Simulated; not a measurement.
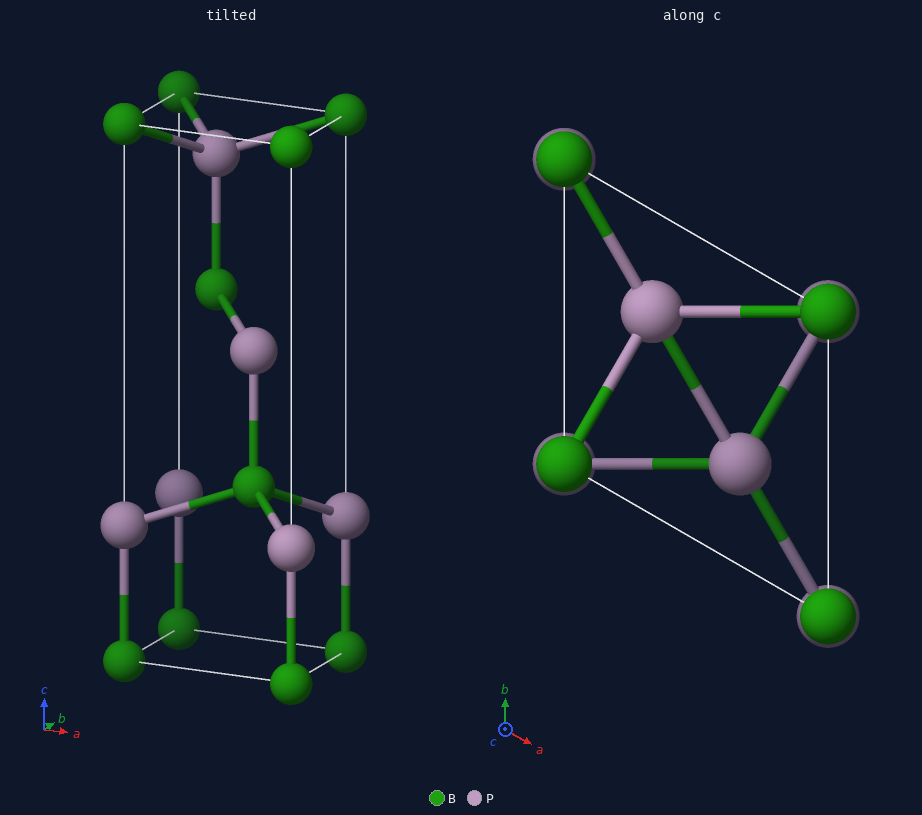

We look at a ball-and-stick model of the crystal slightly off an axis and along the c axis. The edges of the conventional unit cell are marked.

BP, space group R3m (No. 160), a = 3.208 Å, b = 3.208 Å, c = 7.538 Å, α = 90.00°, β = 90.00°, γ = 120.00°. It goes back to a structure type filled with these elements by a generator (whether the compound takes this form wasn't checked). The cell was then strained or its atoms displaced on purpose. It was run through an electronic-structure code as a DFT input.

This one geometry was computed with an electronic-structure code (DFT, plane waves, PAW) at three levels of theory: HSE06, PBE and r2SCAN. It was relaxed with r2SCAN and then strained.

> Which level gives the highest pressure at this volume, and what does that say about its equilibrium volume?

Highest: PBE (8.9 GPa), which points to the largest equilibrium volume. Lowest, with the smallest volume: HSE06 (6.4 GPa). Levels within 0.5 GPa of each other can't be told apart.

> How does the band gap change with the level of theory?

PBE: a gap of 0.83 eV, indirect; r2SCAN: a gap of 0.99 eV, indirect; HSE06: a gap of 1.55 eV, indirect.

> Collect the results in a table.

| level | cutoff (eV) | k-mesh of the run's cell | gap (eV) | pressure (GPa) |
| --- | --- | --- | --- | --- |
| HSE06 | 420 | 6×6×6 | 1.55 | 6.4 |
| PBE | 420 | 10×10×10 | 0.83 | 8.9 |
| r2SCAN | 500 | 10×10×10 | 0.99 | 7.8 |

Gaps are taken on the k-mesh, the band path or extra points of each run.

Wall-clock times with 2 atoms in the input: PBE single point, 1.1 s; r2SCAN single point, 1.8 s; HSE06 single point, 8.5 s. They ran on 4 threads (processor not recorded). Launch command: `dft run input.yaml --threads 4 --pin off --max-ram 3686MiB --backend cpu --events-out ev --progress --plain --runs-dir out`. Each time covers all that its run computed. The program was a development build.
